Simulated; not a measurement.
# Molecular dynamics, with input and output: WS2 (part 2 of 2)

Continued. System: WS2 (Fm-3m, 24 atoms in the cell). Method: DFT, r2SCAN, plane waves, PAW; cutoff 500 eV, 2×2×2 k-mesh, Fermi–Dirac smearing of 0.112 eV. The structure was built on a prototype by a generator. The run did not end well. The geometry comes from this level: r2SCAN. It belongs to a series of runs on one base structure; here: nve at 1300 K.

Geometry of the input (Å; fractional positions):
```
0.0000  5.8623  5.8623
5.8623  0.0000  5.8623
5.8623  5.8623  0.0000
W  0.0000  0.0000  0.0000
S  0.1250  0.1250  0.1250
S  0.3750  0.3750  0.3750
W  0.0000  -0.0000  0.5000
S  0.1250  0.1250  0.6250
S  0.3750  0.3750  0.8750
W  0.0000  0.5000  -0.0000
S  0.1250  0.6250  0.1250
S  0.3750  0.8750  0.3750
W  0.0000  0.5000  0.5000
S  0.1250  0.6250  0.6250
S  0.3750  0.8750  0.8750
W  0.5000  0.0000  -0.0000
S  0.6250  0.1250  0.1250
S  0.8750  0.3750  0.3750
W  0.5000  0.0000  0.5000
S  0.6250  0.1250  0.6250
S  0.8750  0.3750  0.8750
W  0.5000  0.5000  -0.0000
S  0.6250  0.6250  0.1250
S  0.8750  0.8750  0.3750
W  0.5000  0.5000  0.5000
S  0.6250  0.6250  0.6250
S  0.8750  0.8750  0.8750
```

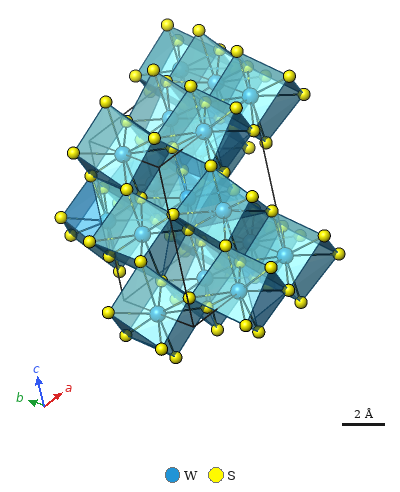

Figure 1. The geometry at step 15 of the log (polyhedral view of the cell of the calculation, seen slightly off an axis; polyhedra are completed across the faces of the cell).

Output, continued:
```
--- Per-component energies (eV) ---
  E_band       = -1379.289835
  E_kinetic    = 5349.650802
  E_local      = -9650.295538  (includes V_loc(G=0)·N_el)
  E_nonlocal   = 474.430111
  E_hartree    = 3509.233858
  E_xc         = -3463.472690
  E_vxc        = -3595.688059  (∫ρ·V_xc dr)
  E_paw        = -78501.227372  (= ΣΔE_a)
  E_vpaw       = -1153.140324  (= ΣTr[D̂ρ^β])
  E_aug_tail   = -0.000373  (compensation charges beyond the density's cutoff)
  E_vtau       = 177.282237  (kinetic-family band-sum trace: ∫τ·v_τ [+ j·A + Jᵃ·Aᵃ] dr)
  E_ewald      = -15382.647698
  E_core_change = -6.459858  (= ΣΔE_core)
  E_smearing   = -0.677734  (= −TS)
  E_closure    = 0.000000  (closes the sum)
  Σ components = -97671.466492   (vs F -97671.466492, Δ=0.00e0)
--- Forces (eV/Å), atoms counted from 1 ---
  atom   1  W     -0.73122393     0.61287649     0.85551614
  atom   2  S     -0.39659659     0.35743247    -0.21578659
  atom   3  S      0.75095480    -0.09449048     0.36538686
  atom   4  W      0.59515238    -0.51337853    -0.42777803
  atom   5  S      1.20846161     0.83099584     0.00087875
  atom   6  S     -0.36254380     0.19448439     0.39879817
  atom   7  W     -0.62934460     1.32494718    -1.55756273
  atom   8  S      1.70600824    -1.45721240     0.53037464
  atom   9  S     -0.87429088    -0.22357439     1.22360762
  atom  10  W     -0.34767399     0.67305637    -0.54720472
  atom  11  S      0.62111582    -0.90933653     0.03411262
  atom  12  S      0.43845258     0.06925641     0.24270274
  atom  13  W     -1.13570097     0.10668521    -1.11049501
  atom  14  S      0.83317479    -0.16398943    -1.06039255
  atom  15  S     -0.29685008    -0.15891467     1.07039379
  atom  16  W     -0.45697391    -0.46903322    -1.74925715
  atom  17  S     -1.28357985     0.29868126    -1.32686250
  atom  18  S     -1.29898788     0.15316961     1.17452342
  atom  19  W     -0.10343766    -0.02881950     0.87035921
  atom  20  S      0.79262305     0.17561835    -0.92685232
  atom  21  S      0.33879901     0.44250822     0.41449341
  atom  22  W      0.01775128    -0.20487314     0.85723514
  atom  23  S     -0.16917797     0.05551894    -0.32929932
  atom  24  S      0.78392146    -1.07160450     1.21313779
  max |Σ_I F_I| component: 3.29e-5 eV/Å
End of that report.
Error: SIGTERM received: cancelled by the caller after 30 completed MD steps
```

Trajectory as extended XYZ (Å, eV, eV/Å), 9 of the 31 frames kept, from step=0 to step=30:
```
24
Lattice="0.0000 5.8623 5.8623 5.8623 0.0000 5.8623 5.8623 5.8623 0.0000" Properties=species:S:1:pos:R:3:forces:R:3 step=0 time_fs=0.0 energy=-97672.12891 temperature=1300.0
W     0.0000    0.0000    0.0000    0.0000   0.0000   0.0000
S     1.4656    1.4656    1.4656    0.0000   0.0000   0.0000
S     4.3967    4.3967    4.3967    0.0000   0.0000   0.0000
W     2.9312    2.9312    0.0000    0.0000   0.0000   0.0000
S     4.3967    4.3967    1.4656    0.0000   0.0000   0.0000
S     7.3279    7.3279    4.3967    0.0000   0.0000   0.0000
W     2.9312    0.0000    2.9312    0.0000   0.0000   0.0000
S     4.3967    1.4656    4.3967    0.0000   0.0000   0.0000
S     7.3279    4.3967    7.3279    0.0000   0.0000   0.0000
W     5.8623    2.9312    2.9312    0.0000   0.0000   0.0000
S     7.3279    4.3967    4.3967    0.0000   0.0000   0.0000
S    10.2591    7.3279    7.3279    0.0000   0.0000   0.0000
W     0.0000    2.9312    2.9312    0.0000   0.0000   0.0000
S     1.4656    4.3967    4.3967    0.0000   0.0000   0.0000
S     4.3967    7.3279    7.3279    0.0000   0.0000   0.0000
W     2.9312    5.8623    2.9312    0.0000   0.0000   0.0000
S     4.3967    7.3279    4.3967    0.0000   0.0000   0.0000
S     7.3279   10.2591    7.3279    0.0000   0.0000   0.0000
W     2.9312    2.9312    5.8623    0.0000   0.0000   0.0000
S     4.3967    4.3967    7.3279    0.0000   0.0000   0.0000
S     7.3279    7.3279   10.2591    0.0000   0.0000   0.0000
W     5.8623    5.8623    5.8623    0.0000   0.0000   0.0000
S     7.3279    7.3279    7.3279    0.0000   0.0000   0.0000
S    10.2591   10.2591   10.2591    0.0000   0.0000   0.0000
24
Lattice="0.0000 5.8623 5.8623 5.8623 0.0000 5.8623 5.8623 5.8623 0.0000" Properties=species:S:1:pos:R:3:forces:R:3 step=4 time_fs=8.0 energy=-97671.85074 temperature=1206.4
W     0.0109   -0.0134   -0.0135   -0.1767   0.0021  -0.1193
S     1.4659    1.4093    1.4407   -0.0055  -0.1491  -0.0189
S     4.3983    4.3877    4.3197   -0.1370   0.0340   0.3103
W     2.9126    2.9371   -0.0103   -0.2653   0.1565   0.2719
S     4.4347    4.3827    1.4325   -0.7344   0.1240  -0.0972
S     7.3347    7.3766    4.4080    0.3743  -0.2309  -0.3226
W     2.9482   -0.0076    2.9555    0.1422   0.0459  -0.1898
S     4.3331    1.4982    4.3323   -0.0414  -0.1451   0.5126
S     7.2589    4.3819    7.3177    0.9151   0.0959   0.3263
W     5.8477    2.9374    2.9414    0.2334  -0.1254  -0.0665
S     7.3209    4.4445    4.3110    0.1513  -0.0308   0.5046
S    10.1944    7.3248    7.3482    0.1828   0.1406   0.1890
W     0.0247    2.9267    2.9507   -0.0164  -0.2313  -0.2925
S     1.4274    4.3593    4.4050    0.0324   0.3296   0.1674
S     4.4759    7.3716    7.3286   -0.5504  -0.0616  -0.1621
W     2.9372    5.8787    2.9526    0.0637  -0.0400  -0.0375
S     4.4572    7.4648    4.5033   -0.3718  -0.8326  -0.1972
S     7.2610   10.2340    7.3146    0.5220  -0.0586  -0.1810
W     2.9292    2.9253    5.8515   -0.0604   0.2024   0.2822
S     4.4866    4.4352    7.3045   -0.7627   0.0174  -0.0384
S     7.2646    7.2866   10.2369    0.4275   0.2476  -0.0568
W     5.8636    5.8619    5.8653   -0.2191   0.0652  -0.3704
S     7.3162    7.2445    7.3046    0.4053   0.1143  -0.1288
S    10.2249   10.2141   10.2384   -0.1089   0.3300  -0.2854
24
Lattice="0.0000 5.8623 5.8623 5.8623 0.0000 5.8623 5.8623 5.8623 0.0000" Properties=species:S:1:pos:R:3:forces:R:3 step=8 time_fs=16.0 energy=-97671.06168 temperature=941.4
W     0.0212   -0.0268   -0.0274   -0.3975  -0.2467  -0.0423
S     1.4664    1.3507    1.4155    0.1367   0.0096   0.0448
S     4.3971    4.3795    4.2488   -0.3566   0.1981   0.7747
W     2.8931    2.9435   -0.0196   -0.3226   0.2974   0.4644
S     4.4588    4.3712    1.3975   -1.3253   0.3337  -0.1568
S     7.3483    7.4205    4.4131    0.4414  -0.6539  -0.5936
W     2.9657   -0.0150    2.9791    0.1938   0.2738  -0.6140
S     4.2691    1.5282    4.2776    0.1497  -0.1544   0.9397
S     7.2074    4.3684    7.3134    1.7795  -0.0555   0.4458
W     5.8338    2.9432    2.9514    0.5105  -0.1954  -0.2568
S     7.3162    4.4914    4.2353   -0.0308  -0.2160   1.1941
S    10.1335    7.3246    7.3720    0.4640   0.4199   0.3125
W     0.0492    2.9215    2.9692   -0.3777  -0.4220  -0.5898
S     1.3901    4.3284    4.4165    0.2229   0.6828   0.3254
S     4.5444    7.4136    7.3264   -1.1589  -0.3727  -0.1779
W     2.9435    5.8948    2.9738   -0.1379  -0.2268  -0.2174
S     4.5112    7.5856    4.6059   -0.2352  -1.7063  -0.4738
S     7.2042   10.2076    7.2980    1.0633  -0.2000  -0.3107
W     2.9271    2.9201    5.8417   -0.1447   0.3018   0.4009
S     4.5615    4.4736    7.2808   -1.7114  -0.2188   0.1701
S     7.2095    7.2501   10.2135    0.7413   0.5299  -0.1576
W     5.8642    5.8617    5.8670   -0.2116   0.3901  -0.7489
S     7.3124    7.1637    7.2790    0.8422   0.4362  -0.1776
S    10.1889   10.1757   10.2123   -0.1350   0.7952  -0.5553
24
Lattice="0.0000 5.8623 5.8623 5.8623 0.0000 5.8623 5.8623 5.8623 0.0000" Properties=species:S:1:pos:R:3:forces:R:3 step=11 time_fs=22.0 energy=-97670.37350 temperature=710.6
W     0.0281   -0.0374   -0.0379   -0.5368  -0.4844   0.0819
S     1.4683    1.3066    1.3972    0.2364   0.2318   0.0978
S     4.3920    4.3757    4.2050   -0.4809   0.3282   1.1022
W     2.8779    2.9489   -0.0257   -0.3290   0.3643   0.5341
S     4.4608    4.3665    1.3694   -1.5407   0.5080  -0.1379
S     7.3639    7.4456    4.4097    0.3284  -0.9529  -0.7344
W     2.9793   -0.0199    2.9955    0.1496   0.5054  -1.0043
S     4.2228    1.5488    4.2479    0.4595  -0.0782   1.1574
S     7.1903    4.3578    7.3157    2.1453  -0.2111   0.4635
W     5.8245    2.9471    2.9584    0.6537  -0.2034  -0.3987
S     7.3125    4.5241    4.1928   -0.2874  -0.4053   1.6199
S    10.0933    7.3295    7.3937    0.7136   0.6699   0.3961
W     0.0669    2.9167    2.9818   -0.7335  -0.5247  -0.7622
S     1.3648    4.3133    4.4291    0.4085   0.8843   0.3809
S     4.5818    7.4408    7.3225   -1.4657  -0.6392  -0.0840
W     2.9479    5.9065    2.9892   -0.3395  -0.3988  -0.4014
S     4.5486    7.6557    4.6771   -0.0321  -2.1967  -0.7339
S     7.1743   10.1854    7.2818    1.3124  -0.3090  -0.3212
W     2.9252    2.9169    5.8351   -0.2220   0.3316   0.4358
S     4.5972    4.4998    7.2649   -2.2333  -0.4586   0.3458
S     7.1771    7.2292   10.1941    0.8797   0.7162  -0.2174
W     5.8642    5.8624    5.8667   -0.0664   0.6323  -0.9520
S     7.3197    7.1082    7.2575    1.0602   0.6977  -0.1964
S    10.1602   10.1563   10.1860   -0.0801   0.9928  -0.6714
24
Lattice="0.0000 5.8623 5.8623 5.8623 0.0000 5.8623 5.8623 5.8623 0.0000" Properties=species:S:1:pos:R:3:forces:R:3 step=15 time_fs=30.0 energy=-97669.84027 temperature=531.7
W     0.0357   -0.0529   -0.0516   -0.6366  -0.6785   0.2597
S     1.4748    1.2522    1.3744    0.2645   0.5025   0.1167
S     4.3772    4.3762    4.1654   -0.4648   0.4067   1.3779
W     2.8565    2.9572   -0.0322   -0.2962   0.3895   0.4848
S     4.4378    4.3691    1.3298   -1.4429   0.7175  -0.0400
S     7.3898    7.4629    4.3928    0.0445  -1.1769  -0.7851
W     2.9977   -0.0250    3.0143   -0.0136   0.8739  -1.5127
S     4.1697    1.5751    4.2280    1.0025   0.0223   1.2570
S     7.2032    4.3399    7.3266    2.0884  -0.3644   0.4883
W     5.8139    2.9518    2.9664    0.6812  -0.1336  -0.5359
S     7.3023    4.5604    4.1637   -0.6252  -0.6496   1.8896
S    10.0524    7.3478    7.4294    1.0720   0.9926   0.5259
W     0.0881    2.9087    2.9964   -1.1277  -0.5642  -0.9253
S     1.3382    4.3082    4.4520    0.6011   0.9404   0.2944
S     4.6069    7.4660    7.3164   -1.5955  -0.8868   0.1972
W     2.9527    5.9208    3.0086   -0.5785  -0.5838  -0.6774
S     4.5981    7.7119    4.7592    0.1219  -2.4210  -1.0715
S     7.1565   10.1506    7.2549    1.3028  -0.4128  -0.1840
W     2.9220    2.9135    5.8277   -0.3101   0.3494   0.5171
S     4.6071    4.5269    7.2496   -2.3737  -0.6575   0.4021
S     7.1487    7.2135   10.1647    0.8983   0.8722  -0.2011
W     5.8640    5.8651    5.8635    0.1530   0.7781  -1.0206
S     7.3472    7.0463    7.2255    1.1062   0.9362  -0.2893
S    10.1209   10.1467   10.1399    0.1285   0.7476  -0.5679
24
Lattice="0.0000 5.8623 5.8623 5.8623 0.0000 5.8623 5.8623 5.8623 0.0000" Properties=species:S:1:pos:R:3:forces:R:3 step=19 time_fs=38.0 energy=-97669.98532 temperature=580.0
W     0.0411   -0.0707   -0.0645   -0.6609  -0.5972   0.4559
S     1.4862    1.2073    1.3537    0.1506   0.6468   0.0635
S     4.3537    4.3843    4.1520   -0.2038   0.3257   1.4173
W     2.8342    2.9668   -0.0371   -0.1366   0.2945   0.2512
S     4.3876    4.3855    1.2895   -0.9395   0.8840   0.0761
S     7.4165    7.4578    4.3611   -0.2690  -1.1304  -0.6266
W     3.0161   -0.0271    3.0281   -0.3184   1.3021  -1.9189
S     4.1360    1.6016    4.2319    1.5581  -0.0684   1.1285
S     7.2555    4.3152    7.3471    1.4647  -0.4072   0.6237
W     5.8057    2.9561    2.9727    0.5155   0.0435  -0.6164
S     7.2803    4.5844    4.1703   -0.7185  -0.7897   1.7586
S    10.0320    7.3850    7.4753    1.3856   1.1947   0.6541
W     0.1056    2.8989    3.0079   -1.3611  -0.4788  -1.0766
S     1.3230    4.3208    4.4803    0.7100   0.7047  -0.0346
S     4.6017    7.4744    7.3144   -1.4818  -0.9598   0.6088
W     2.9556    5.9332    3.0257   -0.7186  -0.6750  -0.9881
S     4.6495    7.7224    4.8208   -0.0127  -2.0692  -1.3318
S     7.1632   10.1079    7.2249    0.8860  -0.4240   0.1328
W     2.9177    2.9114    5.8220   -0.3935   0.3296   0.6849
S     4.5723    4.5417    7.2415   -1.8170  -0.5976   0.1647
S     7.1373    7.2144   10.1316    0.7438   0.8914  -0.0448
W     5.8643    5.8704    5.8569    0.2517   0.6747  -0.8130
S     7.3957    7.0022    7.1877    0.8810   0.9785  -0.4834
S    10.0843   10.1506   10.0835    0.4841  -0.0726  -0.0860
24
Lattice="0.0000 5.8623 5.8623 5.8623 0.0000 5.8623 5.8623 5.8623 0.0000" Properties=species:S:1:pos:R:3:forces:R:3 step=22 time_fs=44.0 energy=-97670.38984 temperature=715.6
W     0.0438   -0.0854   -0.0732   -0.6678  -0.3493   0.6394
S     1.4968    1.1816    1.3390   -0.0092   0.6553  -0.0094
S     4.3333    4.3946    4.1598    0.0963   0.1883   1.2925
W     2.8172    2.9747   -0.0402    0.0670   0.1148   0.0048
S     4.3377    4.4088    1.2601   -0.3681   0.9722   0.1161
S     7.4336    7.4398    4.3293   -0.4231  -0.9067  -0.3759
W     3.0292   -0.0259    3.0343   -0.6028   1.6179  -2.0763
S     4.1297    1.6206    4.2492    1.8728  -0.3341   0.9145
S     7.3139    4.2915    7.3702    0.7722  -0.3771   0.8282
W     5.8006    2.9594    2.9761    0.3048   0.2282  -0.6387
S     7.2550    4.5926    4.1976   -0.5265  -0.8172   1.4072
S    10.0338    7.4277    7.5179    1.4755   1.1762   0.7105
W     0.1158    2.8905    3.0141   -1.4466  -0.3619  -1.1913
S     1.3204    4.3393    4.5014    0.7699   0.3940  -0.4052
S     4.5790    7.4686    7.3200   -1.2963  -0.8975   0.9172
W     2.9562    5.9410    3.0364   -0.7311  -0.6614  -1.2493
S     4.6880    7.7038    4.8505   -0.2857  -1.4992  -1.4514
S     7.1797   10.0706    7.2037    0.3457  -0.3391   0.4556
W     2.9137    2.9104    5.8192   -0.4411   0.2635   0.8368
S     4.5228    4.5452    7.2378   -1.0794  -0.4270  -0.1605
S     7.1383    7.2262   10.1060    0.5692   0.8219   0.1266
W     5.8651    5.8759    5.8502    0.2253   0.4778  -0.5048
S     7.4433    6.9813    7.1535    0.6049   0.8632  -0.6201
S    10.0626   10.1535   10.0396    0.7742  -0.8029   0.4336
24
Lattice="0.0000 5.8623 5.8623 5.8623 0.0000 5.8623 5.8623 5.8623 0.0000" Properties=species:S:1:pos:R:3:forces:R:3 step=26 time_fs=52.0 energy=-97670.99298 temperature=918.1
W     0.0453   -0.1058   -0.0828   -0.7048   0.1326   0.8642
S     1.5103    1.1582    1.3191   -0.2403   0.5490  -0.1179
S     4.3084    4.4112    4.1913    0.4913   0.0022   0.9286
W     2.7948    2.9854   -0.0444    0.3709  -0.2243  -0.2924
S     4.2662    4.4563    1.2227    0.5001   0.9962   0.0790
S     7.4491    7.4013    4.2812   -0.4553  -0.3990   0.0438
W     3.0449   -0.0194    3.0364   -0.8220   1.7803  -1.9906
S     4.1529    1.6394    4.2872    2.0011  -0.8908   0.6136
S     7.4033    4.2538    7.4155   -0.1863  -0.2960   1.1284
W     5.7947    2.9645    2.9787   -0.0192   0.4812  -0.6178
S     7.2132    4.5897    4.2566    0.0122  -0.8361   0.7204
S    10.0606    7.5038    7.5864    1.2246   0.8257   0.6383
W     0.1252    2.8783    3.0190   -1.4350  -0.1762  -1.2653
S     1.3301    4.3700    4.5219    0.8359  -0.0013  -0.8856
S     4.5274    7.4463    7.3434   -0.9107  -0.6449   1.1599
W     2.9549    5.9495    3.0469   -0.6255  -0.5568  -1.5770
S     4.7337    7.6553    4.8655   -0.7821  -0.5478  -1.4844
S     7.2063   10.0155    7.1838   -0.5358  -0.1042   0.8964
W     2.9070    2.9100    5.8180   -0.3858   0.1063   0.9617
S     4.4402    4.5431    7.2294   -0.0151  -0.1408  -0.6292
S     7.1490    7.2557   10.0744    0.3768   0.6494   0.3318
W     5.8668    5.8846    5.8399    0.1217   0.1399   0.0880
S     7.5165    6.9675    7.0975    0.2045   0.5304  -0.6195
S    10.0470   10.1431    9.9892    0.9789  -1.3751   1.0256
24
Lattice="0.0000 5.8623 5.8623 5.8623 0.0000 5.8623 5.8623 5.8623 0.0000" Properties=species:S:1:pos:R:3:forces:R:3 step=30 time_fs=60.0 energy=-97671.46649 temperature=1077.3
W     0.0445   -0.1257   -0.0896   -0.7312   0.6129   0.8555
S     1.5194    1.1452    1.2970   -0.3966   0.3574  -0.2158
S     4.2926    4.4280    4.2404    0.7510  -0.0945   0.3654
W     2.7735    2.9954   -0.0496    0.5952  -0.5134  -0.4278
S     4.2040    4.5226    1.1867    1.2085   0.8310   0.0009
S     7.4562    7.3552    4.2339   -0.3625   0.1945   0.3988
W     3.0579   -0.0072    3.0320   -0.6293   1.3249  -1.5576
S     4.2141    1.6410    4.3373    1.7060  -1.4572   0.5304
S     7.4895    4.2103    7.4822   -0.8743  -0.2236   1.2236
W     5.7887    2.9712    2.9793   -0.3477   0.6731  -0.5472
S     7.1719    4.5707    4.3295    0.6211  -0.9093   0.0341
S    10.1102    7.5953    7.6668    0.4385   0.0693   0.2427
W     0.1297    2.8654    3.0196   -1.1357   0.1067  -1.1105
S     1.3558    4.4011    4.5258    0.8332  -0.1640  -1.0604
S     4.4586    7.4118    7.3885   -0.2969  -0.1589   1.0704
W     2.9516    5.9562    3.0522   -0.4570  -0.4690  -1.7493
S     4.7643    7.5960    4.8523   -1.2836   0.2987  -1.3269
S     7.2227    9.9585    7.1809   -1.2990   0.1532   1.1745
W     2.8991    2.9098    5.8200   -0.1034  -0.0288   0.8704
S     4.3569    4.5383    7.2091    0.7926   0.1756  -0.9269
S     7.1672    7.2975   10.0489    0.3388   0.4425   0.4145
W     5.8688    5.8937    5.8300    0.0178  -0.2049   0.8572
S     7.5936    6.9637    7.0300   -0.1692   0.0555  -0.3293
S    10.0496   10.1076    9.9579    0.7839  -1.0716   1.2131
```

What the run reported:

- outcome: stopped at the time limit
- mean temperature over the second half: 761 K
- trajectory: 30 steps, 60 fs
- ensemble: nve
- temperature in the input: 1300 K
- time step: 2.0 fs
- space group of the start (tolerance 0.01 Å): Fm-3m (225)
- wall time: 7.6 min (CPU time 30 min)
- peak memory: 2.8 GiB

What went wrong:

The run was cut off by its time limit, so the output is incomplete.

Hardware: 4 threads of Arm Neoverse V1. The host was shared, and the program was a development build.
